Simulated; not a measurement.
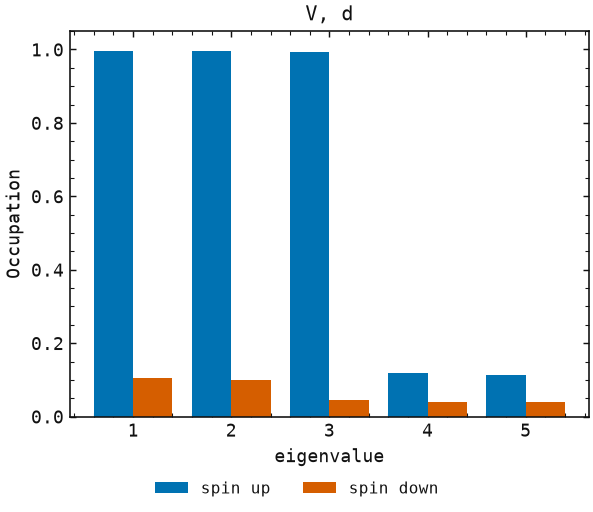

Source: calculation with the program.

Eigenvalues of the local occupation matrix of the d shell (Löwdin-orthogonalised atomic projectors).

This input was run:

```
crystal:
  lattice:
    - [4.212657, -0.022444, 0.012659]
    - [-0.022444, 4.082986, -0.056954]
    - [0.012659, -0.056954, 4.146227]
  atoms:
    - { symbol: Rb, position: [0.946926, 0.990729, 0.005575] }
    - { symbol: F, position: [0.527586, 0.467929, 0.954848] }
    - { symbol: F, position: [0.956153, 0.482848, 0.542161] }
    - { symbol: F, position: [0.513589, 0.991479, 0.484931] }
    - { symbol: V, position: [0.501669, 0.459976, 0.509366] }
kpoints:
  mp_grid: { grid: [4, 5, 4], shift: [0.0, 0.0, 0.0] }
magnetization:
  spin_polarized: true
scf:
  occupations: { method: fermi_dirac }
  lower_state_search: "off"
  max_iter: 200
hamiltonian:
  pseudopotentials: { kind: paw }
  xc: r2scan
  hubbard:
    projectors: all-electron-ortho-atomic
    sites: [{ species: V, l: d, u_eff: 1.71 }]
basis:
  ecutwfc: 500
  fft_grid_basis: typed
output:
  forces: true
  stress: true
  eigenvalues: true
  bader: true
  populations: true
  elf: true
  write_potential: true
  volumetric_format: npy
  dos:
    e_range: [-12, 8]
    de: 0.05
    projected: { site_lists: { F: [F], Rb: [Rb], V: [V] } }
checkpoint:
  read: saved_state
```

### How many states of the shell are filled, counting eigenvalues over 0.6?

Counting eigenvalues over 0.6 as filled, V has 3 filled d states (d³), 3 up and 0 down; the eigenvalues sum to 3.5. The small eigenvalues come from mixing with neighbours' orbitals.

The atoms aren't at rest in this cell (largest force 4.2 eV/Å), so the relaxed material can differ. The cell is at 10 GPa in this functional.

Cost: the run behind this (5 atoms in its input) needed 1.8 min on one thread (processor not recorded). The program was a development build.
